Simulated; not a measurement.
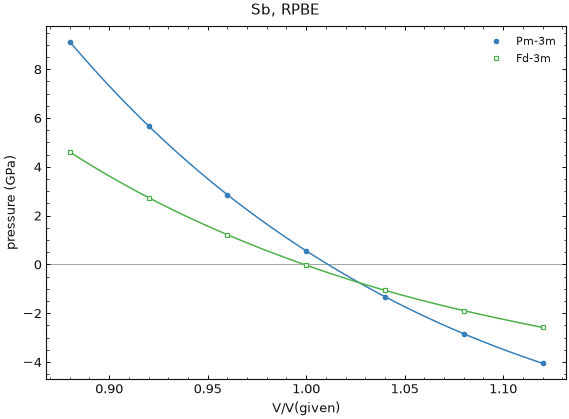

The picture above shows the pressure against V/V(given), with one curve for each structure, for Sb.

Calculation: plane-wave DFT, scalar-relativistic PAW made under PBE with cores redone for the functional, no dispersion; the given relaxed cell is scaled uniformly, energy at zero smearing counts from the unscaled cell, pressure at the given Fermi-Dirac smearing is positive in compression. Level: RPBE, no spin polarisation.

wave cutoff 420 eV; smearing width 0.1 eV.

Settings that differ: Pm-3m: k mesh 11×11×11; Fd-3m: k mesh 9×9×9; V(given) differs: Pm-3m 30.66 Å³/atom, Fd-3m 44.33 Å³/atom.

Give the values behind the plot as a table.

Pm-3m:
```csv
V/V(given),pressure (GPa)
0.88,9.13
0.92,5.68
0.96,2.86
1.00,0.56
1.04,-1.32
1.08,-2.84
1.12,-4.05
```

Fd-3m:
```csv
V/V(given),pressure (GPa)
0.88,4.61
0.92,2.74
0.96,1.22
1.00,-0.03
1.04,-1.06
1.08,-1.89
1.12,-2.58
```

Timing: 14 timed runs behind this (RPBE equation of state) needed 1.7 to 9.1 s of wall time each (median 2.4 s), on 2 threads of AMD EPYC 7571 or Intel Xeon Platinum 8259CL (Skylake/Cascade Lake). The hosts were shared with other jobs. The program was a development build.
